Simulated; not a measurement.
LaP

Input file:

```
crystal:
  lattice:
    - [5.216194503, 0.0, 0.0]
    - [0.0, 5.216194503, 0.0]
    - [0.0, 0.0, 3.7252907628]
  atoms:
    - { symbol: La, position: [0.5, 0.0, 0.3497536863] }
    - { symbol: La, position: [0.0, 0.5, 0.6502463137] }
    - { symbol: P, position: [0.0, 0.0, 0.0] }
    - { symbol: P, position: [0.5, 0.5, 0.0] }
basis:
  ecutwfc: 500
  ecutrho_ratio: 4
kpoints:
  mp_grid: { grid: [8, 8, 10] }
hamiltonian:
  xc: r2scan
scf:
  occupations: { method: gaussian, width: 0.05 }
output:
  forces: true
  stress: true
  eigenvalues: true
  populations: true
  hubbard: { sites: [{ species: La, l: f }] }
  write_density: true
  write_potential: true
  elf: true
  volumetric_format: npy
```

Command:

```sh
dft run input.yaml --threads 2 --pin off --max-ram 2662MiB --backend cpu --events-out ev --progress --plain --runs-dir out
```

Below, planes, directions and counts refer to the conventional cell (a = 5.22 Å, b = 5.22 Å, c = 3.73 Å, α = 90.00°, β = 90.00°, γ = 90.00°).

Space group P4/nmm; started from the PbO prototype, which need not be the ambient phase.

Computed with DFT r2SCAN, scalar-relativistic, plane waves, PAW.

Q: Predict the valence pseudo-density and electron localisation function between the atoms.

A: La–P (2.92 Å): ρ at the midpoint is about 0.29 e/Å³; the ELF peaks at about 0.85 in the valence shell of P, 0.9 Å from its nucleus, and drops to about 0.25 between the two atoms.

Q: Metal or insulator at this level of theory?

A: It has no gap at the Fermi level in this calculation.

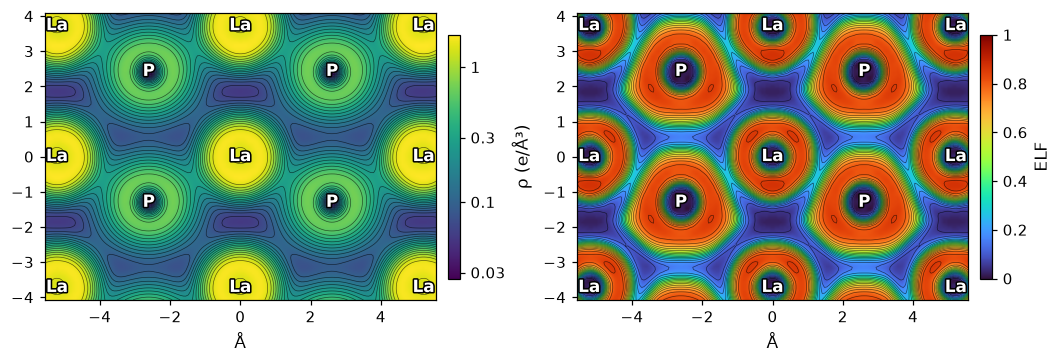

Computed valence pseudo-density and electron localisation function on the (010) plane of the conventional cell, in this order. 

The density is the valence pseudo-density of a PAW calculation; it isn't the true density close to the nuclei.

Time and hardware: the r2SCAN single point behind this (4 atoms in its input) took 17 s of wall time on 2 threads of Arm Neoverse V2, with a peak memory of 0.69 GiB. The host was shared with other jobs. The program was a development build.
